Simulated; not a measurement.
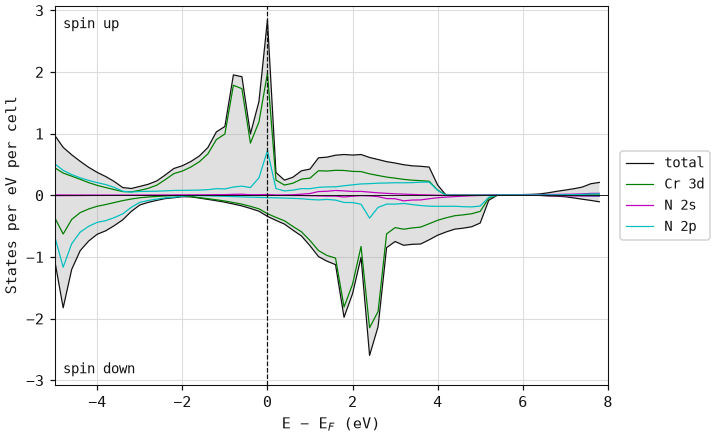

What does this figure show?

Density of states of CrN, space group Fm-3m (No. 225), 2 atoms in the cell. DFT, PBE, PAW with the program's default frozen-core files, scalar-relativistic, spin-polarised, 13×13×13 k mesh. Energies are counted from the Fermi level. The partial curves are projected on Löwdin-orthogonalised atomic shells. Spin-down states are drawn negative.

It is a metal. The density of states at the Fermi level isn't well fixed here: it changes fast, and within 0.3 eV it runs from 0.74 to 3.2 per eV and cell. The two spin channels differ: the cell has a net moment of 2.5 μB, with spin up in the majority.

Timing: the run behind this (2 atoms in its input) took 19 s of wall time on one thread (processor not recorded). The program was a development build.
